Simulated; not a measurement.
# Two runs on ZnSe

System: ZnSe (P6₃mc, 4 atoms in the cell).
Method of run 1: DFT, LDA, plane waves, PAW, no spin polarisation.

The structure was built on a prototype by a generator. The geometry comes from this level: r2SCAN. Text and figures count atoms from 1; the logs count them from 0 in places.

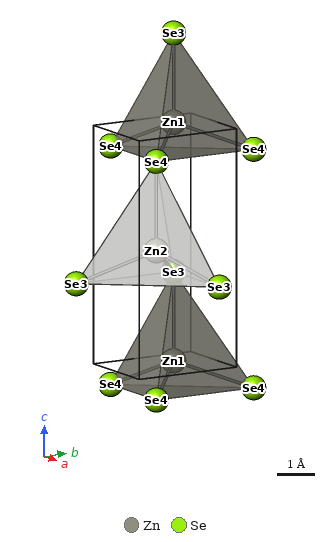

The structure as given in the input (polyhedral view of the cell of the calculation, seen slightly off an axis; polyhedra are completed across the faces of the cell; atoms are numbered from 1 in the order of the input).

The input, run 1:
```yaml
crystal:
  lattice:
    - [3.999779606, 0.0, 0.0]
    - [-1.999889803, 3.4639107484, 0.0]
    - [0.0, 0.0, 6.5694959797]
  atoms:
    - { symbol: Zn, position: [0.3333333333, 0.6666666667, 0.0004654135] }
    - { symbol: Zn, position: [0.6666666667, 0.3333333333, 0.5004654135] }
    - { symbol: Se, position: [0.3333333333, 0.6666666667, 0.3745345865] }
    - { symbol: Se, position: [0.6666666667, 0.3333333333, 0.8745345865] }
kpoints:
  mp_grid: { grid: [12, 12, 4] }
  band_path:
    path:
      - [0.0, 0.0, 0.0]
      - [0.5, 0.0, 0.0]
      - [0.3333333333, 0.3333333333, 0.0]
      - [0.0, 0.0, 0.5]
      - [0.5, 0.0, 0.5]
      - [0.3333333333, 0.3333333333, 0.5]
    npoints: 1
hamiltonian:
  xc: lda
scf:
  occupations: { method: fixed }
  n_extra_bands: 5
output:
  forces: true
  stress: true
  eigenvalues: true
```

Hardware: 2 threads of an Arm (aarch64) CPU, shared host.

Output, shortened to warnings, some set-up lines, iterations and results (run 1):
```
Basis set: ecut = 420 eV, 1785 PW (Γ)
Symmetry: 12 space group operations
k-points: 57 of 576 (time reversal used)
Initial density: superposition of atomic densities (neutral atoms: chi_scale 0, normalization atom), corrected by the library's trained network
[...]
SCF iter   1: F=—  HF=-17261.636400 eV  |F-HF|=—  |Δ(HF+E_count)|=         —  Δρ=5.29e-3  dr2=1.49e-2  ethr=1.77e-3  ⟨swp⟩=5.0  Hψ=6977  notcnv=0  defer=167
SCF iter   2: F=—  HF=-17261.632422 eV  |F-HF|=—  |Δ(HF+E_count)|=   3.98e-3  Δρ=2.45e-3  dr2=4.46e-3  ethr=2.66e-5  ⟨swp⟩=2.0  Hψ=3365  notcnv=0  defer=169
SCF iter   3: F=—  HF=-17261.631857 eV  |F-HF|=—  |Δ(HF+E_count)|=   5.65e-4  Δρ=1.72e-3  dr2=1.30e-3  ethr=7.96e-6  ⟨swp⟩=2.0  Hψ=2852  notcnv=0  defer=169
SCF iter   4: F=—  HF=-17261.631375 eV  |F-HF|=—  |Δ(HF+E_count)|=   4.82e-4  Δρ=2.98e-4  dr2=7.31e-5  ethr=2.33e-6  ⟨swp⟩=2.0  Hψ=2844  notcnv=0  defer=169
SCF iter   5: F=—  HF=-17261.631384 eV  |F-HF|=—  |Δ(HF+E_count)|=   9.39e-6  Δρ=9.38e-5  dr2=9.75e-6  ethr=1.31e-7  ⟨swp⟩=2.0  Hψ=3420  notcnv=0  defer=58
SCF iter   6: F=—  HF=-17261.631389 eV  |F-HF|=—  |Δ(HF+E_count)|=   5.23e-6  Δρ=2.16e-5  dr2=6.94e-7  ethr=1.74e-8  ⟨swp⟩=2.0  Hψ=3420  notcnv=0  defer=59
SCF iter   7: F=—  HF=-17261.631389 eV  |F-HF|=—  |Δ(HF+E_count)|=   5.11e-7  Δρ=9.67e-6  dr2=1.11e-7  ethr=1.79e-10  ⟨swp⟩=10.2  Hψ=10266  notcnv=0
SCF iter   8: F=-17261.631389 eV  HF=-17261.631389 eV  |F-HF|=7.69e-9  |Δ(HF+E_count)|=   1.04e-7  Δρ=2.22e-6  dr2=6.68e-9  ethr=1.79e-10  ⟨swp⟩=5.0  Hψ=7410  notcnv=0
SCF 1 converged in 8 iterations: F = -17261.631389 eV  dr2 = 6.68e-9
NSCF: frozen V_eff on 6 k-points
SCF converged after 8 iterations
Free energy (F): -17261.631389 eV
Harris-Foulkes:  -17261.631389 eV  (|F-HF|=7.69e-9)
Internal energy: -17261.631389 eV  (E = F + TS)
E sigma→0 (E₀):  -17261.631389 eV
Fermi energy:    6.482626 eV
--- Per-component energies (eV) ---
  E_band       = -788.129249
  E_kinetic    = 501.641650
  E_local      = -8821.977925  (includes V_loc(G=0)·N_el)
  E_nonlocal   = 55.682499
  E_hartree    = 4075.229187
  E_xc         = -477.856257
  E_vxc        = -303.616846  (∫ρ·V_xc dr)
  E_paw        = -7167.186597  (= ΣΔE_a)
  E_vpaw       = -370.320683  (= ΣTr[D̂ρ^β])
  E_aug_tail   = -0.001837  (compensation charges beyond the density's cutoff)
  E_ewald      = -5434.711116
  E_core_change = 7.549007  (= ΣΔE_core)
  E_smearing   = -0.000000  (= −TS)
  E_closure    = 0.000000  (closes the sum)
  Σ components = -17261.631389   (vs F -17261.631389, Δ=0.00e0)
--- Forces (eV/Å), atoms counted from 1 ---
  atom   1  Zn     0.00000000     0.00000000    -0.00763800
  atom   2  Zn     0.00000000    -0.00000000    -0.00763800
  atom   3  Se     0.00000000     0.00000000     0.00764213
  atom   4  Se    -0.00000000    -0.00000000     0.00764213
  max |Σ_I F_I| component: 8.24e-6 eV/Å
--- Stress (GPa, compression-positive) ---
       -3.352389       0.000000      -0.000000
        0.000000      -3.352389       0.000000
       -0.000000       0.000000      -3.323704
  P = ⅓ Tr σ = -3.3428 GPa (-33.428 kbar)
```

The input of run 2 differs as follows (lines with − go, lines with + come):
```diff
-  xc: lda
+  xc: r2scan
```

Predict how the results change.

The total energies belong to different methods, so their difference says nothing on which is more stable or more accurate. The gap on the mesh goes from 1.07 to 1.92 eV. The pressure goes from −3.34 to 0.00 GPa. The functional changes from LDA to r2SCAN. The number of SCF iterations is the same. The default cutoff goes from 420 to 500 eV with the change. The plane waves at Γ go from 1785 to 2309.

Output, shortened to warnings, some set-up lines, iterations and results (run 2):
```
Basis set: ecut = 500 eV, 2309 PW (Γ), exchange–correlation on 120×120×192 points (64 copies of the dense FFT grid, shifted against one another)
Symmetry: 12 space group operations
k-points: 57 of 576 (time reversal used)
Initial density: superposition of atomic densities (neutral atoms: chi_scale 0, normalization atom), corrected by the library's trained network
[...]
SCF iter   1: F=—  HF=-17610.988236 eV  |F-HF|=—  |Δ(HF+E_count)|=         —  Δρ=1.41e-2  dr2=8.37e-2  dr2_τ=1.14e-2  ethr=1.77e-3  ⟨swp⟩=4.9  Hψ=7008  notcnv=0  defer=165
SCF iter   2: F=—  HF=-17610.983927 eV  |F-HF|=—  |Δ(HF+E_count)|=   4.31e-3  Δρ=2.03e-3  dr2=3.81e-3  dr2_τ=3.70e-4  ethr=1.49e-4  ⟨swp⟩=2.1  Hψ=3372  notcnv=0  defer=167
SCF iter   3: F=—  HF=-17610.981728 eV  |F-HF|=—  |Δ(HF+E_count)|=   2.20e-3  Δρ=3.03e-3  dr2=4.31e-3  dr2_τ=1.69e-5  ethr=6.80e-6  ⟨swp⟩=2.0  Hψ=2863  notcnv=0  defer=169
SCF iter   4: F=—  HF=-17610.981435 eV  |F-HF|=—  |Δ(HF+E_count)|=   2.94e-4  Δρ=1.06e-3  dr2=6.52e-4  dr2_τ=5.33e-6  ethr=6.80e-6  ⟨swp⟩=3.0  Hψ=3383  notcnv=0  defer=169
SCF iter   5: F=—  HF=-17610.981337 eV  |F-HF|=—  |Δ(HF+E_count)|=   9.75e-5  Δρ=2.15e-4  dr2=3.97e-5  dr2_τ=8.90e-7  ethr=1.16e-6  ⟨swp⟩=2.0  Hψ=3496  notcnv=0  defer=169
SCF iter   6: F=—  HF=-17610.981361 eV  |F-HF|=—  |Δ(HF+E_count)|=   2.36e-5  Δρ=9.38e-5  dr2=6.94e-6  dr2_τ=5.28e-8  ethr=7.10e-8  ⟨swp⟩=2.1  Hψ=2814  notcnv=0  defer=57
SCF iter   7: F=—  HF=-17610.981362 eV  |F-HF|=—  |Δ(HF+E_count)|=   1.60e-6  Δρ=1.34e-5  dr2=1.20e-7  dr2_τ=3.50e-9  ethr=1.24e-8  ⟨swp⟩=2.0  Hψ=2850  notcnv=0  defer=57
SCF iter   8: F=-17610.981363 eV  HF=-17610.981363 eV  |F-HF|=2.41e-9  |Δ(HF+E_count)|=   1.08e-7  Δρ=5.15e-6  dr2=2.23e-8  dr2_τ=2.02e-10  ethr=1.79e-10  ⟨swp⟩=8.7  Hψ=8852  …
SCF 1 converged in 8 iterations: F = -17610.981363 eV  dr2 = 2.23e-8
NSCF: frozen V_eff on 6 k-points
SCF converged after 8 iterations
Free energy (F): -17610.981363 eV
Harris-Foulkes:  -17610.981363 eV  (|F-HF|=2.41e-9)
Internal energy: -17610.981363 eV  (E = F + TS)
E sigma→0 (E₀):  -17610.981363 eV
Fermi energy:    6.494966 eV
--- Per-component energies (eV) ---
  E_band       = -799.252539
  E_kinetic    = 499.155889
  E_local      = -8810.406314  (includes V_loc(G=0)·N_el)
  E_nonlocal   = 45.979409
  E_hartree    = 4088.398682
  E_xc         = -444.440926
  E_vxc        = -318.524581  (∫ρ·V_xc dr)
  E_paw        = -7551.061718  (= ΣΔE_a)
  E_vpaw       = -408.402950  (= ΣTr[D̂ρ^β])
  E_aug_tail   = -0.000492  (compensation charges beyond the density's cutoff)
  E_vtau       = 16.141433  (kinetic-family band-sum trace: ∫τ·v_τ [+ j·A + Jᵃ·Aᵃ] dr)
  E_ewald      = -5434.711116
  E_core_change = -3.894778  (= ΣΔE_core)
  E_smearing   = -0.000000  (= −TS)
  E_closure    = 0.000000  (closes the sum)
  Σ components = -17610.981363   (vs F -17610.981363, Δ=0.00e0)
--- Forces (eV/Å), atoms counted from 1 ---
  atom   1  Zn     0.00000000     0.00000000     0.00030315
  atom   2  Zn     0.00000000    -0.00000000     0.00030315
  atom   3  Se     0.00000000     0.00000000    -0.00029898
  atom   4  Se    -0.00000000    -0.00000000    -0.00029898
  max |Σ_I F_I| component: 8.34e-6 eV/Å
--- Stress (GPa, compression-positive) ---
       -0.009076       0.000000      -0.000000
       -0.000000      -0.009076       0.000000
       -0.000000       0.000000       0.022641
  P = ⅓ Tr σ = 0.0015 GPa (0.015 kbar)
```

The two runs side by side:

| quantity | run 1 | run 2 |
| --- | --- | --- |
| outcome | converged | converged |
| free energy per atom (eV) | −4315.4078 | −4402.7453 |
| gap on the mesh (eV) | 1.07 | 1.92 |
| pressure (GPa) | −3.34 | 0.00 |
| largest force (eV/Å) | 0.008 | 0.000 |
| SCF iterations | 8 | 8 |
| irreducible k-points | 57 | 57 |
| plane waves at Γ | 1785 | 2309 |
| wall time (shared host) | 19 s | 43 s |
